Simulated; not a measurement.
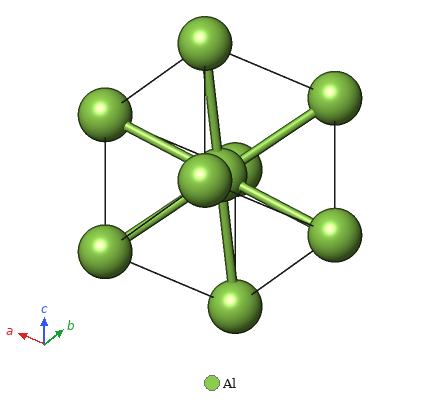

The structure; the drawing may span several cells.

Structure (in its standard cell), the input geometry of an electronic-structure calculation (not necessarily at equilibrium); the starting structure was generated, so it need not be a known form of this composition:

Space group Im-3m (No. 229). a = 3.189 Å, b = 3.189 Å, c = 3.189 Å, α = 90.00°, β = 90.00°, γ = 90.00°
```tsv
atom	site	symmetry	x	y	z
Al	2a	m-3m	0.0000	0.0000	0.0000
```

**What does the kinematic electron diffraction pattern along [210] look like at 200 kV (B = 0.5 Å²)?**

The spots form a centred rectangular net whose two shortest vectors correspond to d = 1.59 Å and 1.30 Å, 65.9° apart. They are 0 0 2 and 1 -2 1. The pattern has symmetry 2mm. The lattice centring (I) removes all reflections that break h + k + l = 2n.

Strongest reflections with d > 0.80 Å, one of each family (|F|² from tabulated Gaussian fits of the electron scattering factors, times a small damping for the curvature of the Ewald sphere):

| hkl | d (Å) | I (strongest = 100) |
| --- | --- | --- |
| 0 0 2 | 1.595 | 100 |
| 1 -2 1 | 1.302 | 56 |
| 1 -2 3 | 0.852 | 15 |
| 0 0 4 | 0.797 | 12 |

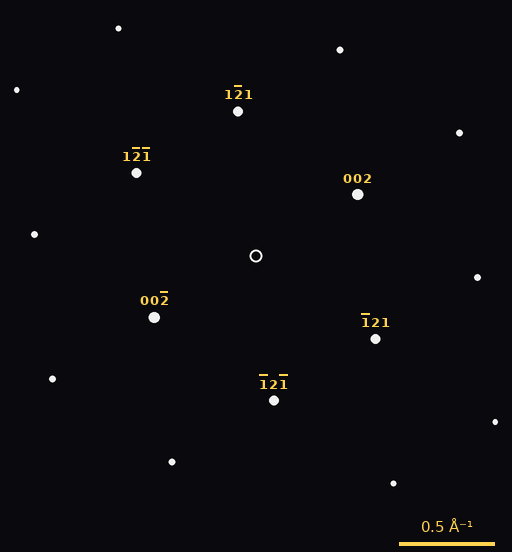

Calculated pattern, seen from the source side with [210] pointing towards the source.

The r2SCAN single point behind this needed 12 s on 2 threads (processor not recorded). The program was a development build.
